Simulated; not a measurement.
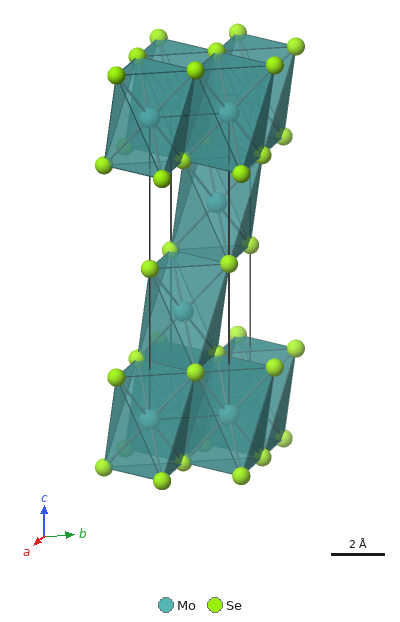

Fig. 1: The structure as given in the input (polyhedral view of the cell 3 times as large as that of the calculation, set on its symmetry axes, seen slightly off an axis; polyhedra are completed across the faces of the cell).

## Single-point calculation of MoSe

System: MoSe (R-3m, 2 atoms in the cell).
Method: DFT, PBE, plane waves, PAW, no spin polarisation.

The structure was built on a prototype by a generator; it need not be a known phase. Some settings of this run were made unusual or wrong on purpose.

## The program's output
```
Engine: dft, x86_64-unknown-linux-gnu
Pseudopotentials: kind: paw
Pseudopotential: Mo, paw, valence charge 14, recommended cutoff 420 eV (normal), Mo.paw
Pseudopotential: Se, paw, valence charge 16, recommended cutoff 420 eV (normal), Se.paw
Functional definition: PBE
  parameter kappa = 0.804
  parameter beta = 0.06672455060314922
  exchange = pbe_x(kappa = kappa, mu = beta*pi^2/3)
  correlation = pbe_c(beta = beta)
Crystal: 2 atoms, lattice volume = 32.663 Å³
Basis set: ecut = 420 eV, 637 PW (Γ), exchange–correlation on 60×60×60 points (8 copies of the dense FFT grid, shifted against one another)
Bands: 19, of which v1, the nominal top of the filled ones, is band 15 counted from 1 (14 counted from 0)
Symmetry: 12 space group operations
Space group: R-3m (ITA 166), of the structure as read, at distance tolerance 3.2e-5 Å
k-points: 1313 of 13824
Non-local potential: Mo, projectors of the file, l = 0: 3, l = 1: 2, l = 2: 2, l = 3: 1
Non-local potential: Se, projectors of the file, l = 0: 2, l = 1: 2, l = 2: 3, l = 3: 1
PAW form: soft (Blöchl's): semilocal exchange-correlation on the pseudo side does not see the compensation charge
PAW one-centre angular grid: Mo, 590 points (default); XC on 64 Gauss nodes
PAW one-centre angular grid: Se, 590 points (default); XC on 64 Gauss nodes
Initial density: superposition of atomic densities (neutral atoms: chi_scale 0, normalization atom), corrected by the library's trained network
Initial wavefunctions: pseudopotential atomic-orbital guess
Functional: x = pbe(κ = 0.804, μ = 0.2195149727645171), c = pbe(β = 0.06672455060314922)
SCF iter   1: F=—  HF=-10424.583314 eV  |F-HF|=—  |Δ(HF+E_count)|=         —  Δρ=1.58e-2  dr2=7.17e-2  ethr=1.77e-3  ⟨swp⟩=4.2  Hψ=103311  notcnv=0  defer=1570
preconditioner: auto → none  [insulator: Δε(μ)=0.000 eV  Ē_g=8.248 eV  n_scr=14 (ndim 8)  ℏωp=22.5 eV  f_vac=0.000  ε∞_Penn≈8.4]
SCF iter   2: F=—  HF=-10424.578941 eV  |F-HF|=—  |Δ(HF+E_count)|=   4.37e-3  Δρ=1.04e-2  dr2=5.82e-2  ethr=2.39e-4  ⟨swp⟩=2.1  Hψ=43907  notcnv=0  defer=2572
SCF iter   3: F=—  HF=-10424.569138 eV  |F-HF|=—  |Δ(HF+E_count)|=   9.80e-3  Δρ=5.47e-3  dr2=8.27e-3  ethr=1.94e-4  ⟨swp⟩=2.0  Hψ=33838  notcnv=0  defer=2591
SCF iter   4: F=—  HF=-10424.568049 eV  |F-HF|=—  |Δ(HF+E_count)|=   1.09e-3  Δρ=2.13e-3  dr2=6.14e-4  ethr=2.76e-5  ⟨swp⟩=2.0  Hψ=28481  notcnv=0  defer=2614
SCF iter   5: F=—  HF=-10424.568051 eV  |F-HF|=—  |Δ(HF+E_count)|=   1.97e-6  Δρ=3.41e-4  dr2=1.73e-5  ethr=2.05e-6  ⟨swp⟩=1.6  Hψ=26109  notcnv=0  defer=908
SCF iter   6: F=—  HF=-10424.568058 eV  |F-HF|=—  |Δ(HF+E_count)|=   6.89e-6  Δρ=3.43e-5  dr2=1.37e-7  ethr=5.77e-8  ⟨swp⟩=2.3  Hψ=30860  notcnv=0  defer=4
SCF iter   7: F=-10424.568058 eV  HF=-10424.568058 eV  |F-HF|=1.34e-9  |Δ(HF+E_count)|=   6.41e-8  Δρ=6.58e-6  dr2=5.78e-9  ethr=3.33e-10  ⟨swp⟩=6.0  Hψ=111186  notcnv=0
WARN: a fill by count may have filled part of one level: at k-index 157 the highest filled band, 17.900874 eV, and the lowest empty band, 17.900874 eV, stand 0.000e0 eV apart, within the solve's uncertainty, 3.162e-4 eV. If they are one level, whatever splits it, however little, can move the result. A smearing (`scf.occupations.method` with a `width`) well over the split that the run's distortions make, where the deck can take one, can fill the level evenly. On an open shell (a free atom, a radical) an even fill, a smearing's or one that the run's symmetry operations hold, can lie tenths of an eV above a state that splits the level, and an energy difference taken against it is then off by as much. To look for that state on an open shell, re-run with `crystal.symmetry.detect: false`, without `crystal.symmetry.time_reversal: true` (on a non-collinear deck from a starting moment too), where the deck allows it, and compare the energies; that run can end on one of several states, or fail to converge. If the gap is true, a tighter SCF threshold (`scf.convergence.dr2_threshold`, or `saddle.dr2_threshold`, `phonons.dr2_threshold` by `fd` or `hamiltonian.hubbard.lr.dr2_threshold` where that key governs the SCF) lowers that uncertainty; where it stays it is the eigensolver's: a larger `scf.n_extra_bands` or, on support functions, `scf.eigensolver.kind: davidson` lowers it. See `scf.occupations.method`, Limitations, in the input reference
SCF 1 converged in 7 iterations: F = -10424.568058 eV  dr2 = 5.78e-9
  greatest PAW one-centre occupation: 1.000 electrons in one spin orbital (limit 2), on the Se atom at site 1 (counted from 0), in its partial waves of l = 2
```

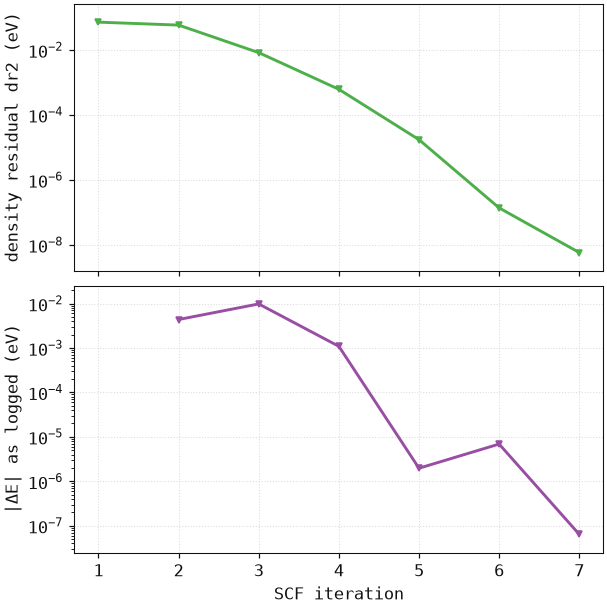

Fig. 2: Convergence of the self-consistent field: density residual dr2 and size of the energy change against the SCF iteration. The residual falls at every step.

```
SCF converged after 7 iterations
Free energy (F): -10424.568058 eV
Harris-Foulkes:  -10424.568058 eV  (|F-HF|=1.34e-9)
Internal energy: -10424.568058 eV  (E = F + TS)
E sigma→0 (E₀):  -10424.568058 eV
Fermi energy:    20.056122 eV
--- Per-component energies (eV) ---
  E_band       = -348.589663
  E_kinetic    = 561.614797
  E_local      = -2714.581525  (includes V_loc(G=0)·N_el)
  E_nonlocal   = -450.383480
  E_hartree    = 1255.123490
  E_xc         = -288.241993
  E_vxc        = -328.121986  (∫ρ·V_xc dr)
  E_paw        = -5114.088607  (= ΣΔE_a)
  E_vpaw       = 72.636963  (= ΣTr[D̂ρ^β])
  E_aug_tail   = -0.000545  (compensation charges beyond the density's cutoff)
  E_ewald      = -3674.010195
  E_smearing   = -0.000000  (= −TS)
  E_closure    = 0.000000  (closes the sum)
  Σ components = -10424.568058   (vs F -10424.568058, Δ=0.00e0)
--- Forces (eV/Å), atoms counted from 1 ---
  atom   1  Mo     0.00000000     0.00000000    -0.00000000
  atom   2  Se     0.00000000     0.00000000     0.00000000
  max |Σ_I F_I| component: 1.16e-29 eV/Å
--- Stress (GPa, compression-positive) ---
       -0.031940       0.000000       0.000000
        0.000000      -0.031940      -0.000000
        0.000000      -0.000000       4.647457
  P = ⅓ Tr σ = 1.5279 GPa (15.279 kbar)
--- Band table (eV; the first three rows and the last of 1313) ---
  k-point 0: bands = ["-43.3212", "-30.9347", "-30.9300", "-30.9300", "-30.9159", "-30.9159", "-17.5307", "-17.1495", "-17.1495", "1.6228", "13.3841", "14.0103", "16.7577", "16.7577", "17.9446", "17.9446", "18.5847", "18.5847", "21.8431"]
  k-point 1: bands = ["-43.3204", "-30.9347", "-30.9301", "-30.9300", "-30.9159", "-30.9158", "-17.5295", "-17.1571", "-17.1512", "1.6550", "13.3137", "14.0768", "16.7330", "16.7935", "17.6640", "17.7584", "18.5911", "18.8685", "21.9950"]
  k-point 2: bands = ["-43.3179", "-30.9345", "-30.9303", "-30.9300", "-30.9159", "-30.9154", "-17.5260", "-17.1795", "-17.1562", "1.7509", "13.1411", "14.2434", "16.5775", "16.8792", "17.2367", "17.3111", "18.7006", "19.3258", "22.3332"]
  k-point 1312: bands = ["-43.3202", "-30.9349", "-30.9301", "-30.9301", "-30.9159", "-30.9159", "-17.5717", "-17.1485", "-17.1485", "2.4507", "9.8139", "15.5001", "15.5001", "16.0013", "17.9493", "17.9493", "21.7160", "21.7160", "24.4665"]
```

The run was set up as follows.

## Input file
```yaml
crystal:
  lattice:
    - [1.5506736259, 0.8952818353, 3.9212291432]
    - [-1.5506736259, 0.8952818353, 3.9212291432]
    - [0.0, -1.7905636706, 3.9212291432]
  atoms:
    - { symbol: Mo, position: [0.0, 0.0, 0.0] }
    - { symbol: Se, position: [0.5, 0.5, 0.5] }
basis:
  ecutwfc: 420
kpoints:
  mp_grid: { grid: [24, 24, 24] }
hamiltonian:
  xc: pbe
scf:
  occupations: { method: fixed }
  max_iter: 100
output:
  forces: true
  eigenvalues: true
  stress: true
```

Command:
```bash
dft run input.yaml --threads 1 --pin off --max-ram 2560MiB --backend cpu --events-out ev --progress --plain --runs-dir out
```

## What the run reported

- outcome: converged
- space group (tolerance 0.01 Å): R-3m (166)
- electrons treated: 30
- free energy: −10424.5681 eV
- Fermi energy: 20.056 eV
- gap on the k-point mesh: none (metallic)
- pressure: 1.53 GPa
- largest force (length of the vector): under 0.001 eV/Å
- hardware: 1 thread of Intel Xeon (Granite Rapids), 192 GiB of memory available, shared host
- wall time: 24 s
- peak memory: 0.91 GiB

## Diagnosis

The input was spoiled on purpose: fixed occupations whatever the gap (`scf.occupations`). Fixed occupations are valid only where a gap stays open. The program still converged; that alone doesn't make its numbers results for the intended system. Notes on the run: filled and empty bands overlap.
